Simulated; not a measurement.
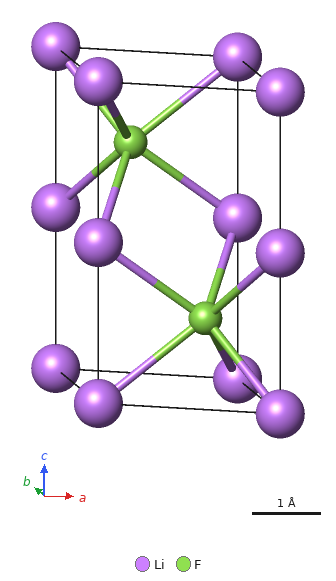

Phonons of crystalline LiF (a generated structure), space group P6₃/mmc (No. 194), at the zone centre. A ball-and-stick model of the cell of the calculation, seen slightly off an axis.

Computed with an electronic-structure code, DFT PBE, scalar-relativistic, plane waves, PAW.

The input:
```yaml
crystal:
  lattice:
    - [2.8301039193, 0.0, 0.0]
    - [-1.4150519597, 2.4509418894, 0.0]
    - [0.0, 0.0, 4.8775408135]
  atoms:
    - { symbol: Li, position: [0.0, 0.0, 0.0] }
    - { symbol: Li, position: [0.0, 0.0, 0.5] }
    - { symbol: F, position: [0.6666666667, 0.3333333333, 0.25] }
    - { symbol: F, position: [0.3333333333, 0.6666666667, 0.75] }
basis:
  ecutwfc: 420
kpoints:
  mp_grid: { grid: [12, 12, 6] }
hamiltonian:
  xc: pbe
scf:
  occupations: { method: fixed }
output:
  eigenvalues: true
phonons:
  method: dfpt
  dielectric: true
  rigid_motions: translations
  eigenvectors: true
  qmesh: [3, 3, 2]
  temperatures: { t_max: 1000, t_step: 100 }
  qpath:
    path:
      - [[0.0, 0.0, 0.0], [0.5, 0.0, 0.0], [0.33333333, 0.33333333, 0.0], [0.0, 0.0, 0.0], [0.0, 0.0, 0.5], [0.5, 0.0, 0.5], [0.33333333, 0.33333333, 0.5], [0.0, 0.0, 0.5]]
      - [[0.5, 0.0, 0.5], [0.5, 0.0, 0.0]]
      - [[0.33333333, 0.33333333, 0.5], [0.33333333, 0.33333333, 0.0]]
    npoints: 8
```

Launched with:
```bash
dft run input.yaml --threads 1 --pin off --max-ram 2560MiB --backend cpu --events-out ev --progress --plain --runs-dir out
```

Frequencies are those without the non-analytic (LO–TO) term.

Give the spectrum at this point.

Answer. The calculation's cell holds 4 atoms, so there are 9 optical modes, in 6 levels. The optical modes span E₂u + E₂g + E₁u + A₂u + B₁g + B₂u. No level is unstable.

```csv
level,symmetry,frequency (cm⁻¹),activity
1,E₂u,164,silent
2,E₂g,180,Raman-active
3,E₁u,257,infrared-active
4,A₂u,265,infrared-active
5,B₁g,362,silent
6,B₂u,653,silent
```

The displacement patterns (one member of each degenerate set):

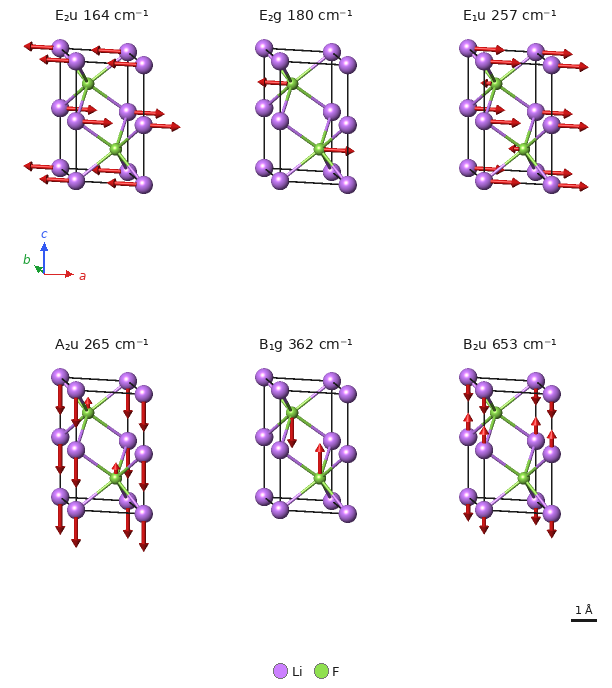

Run time: the PBE phonon run behind this took 1.9 min on one thread of AMD EPYC 9R45 (Zen 5), with a peak memory of 1 GiB. The host was shared, and the program was a development build.
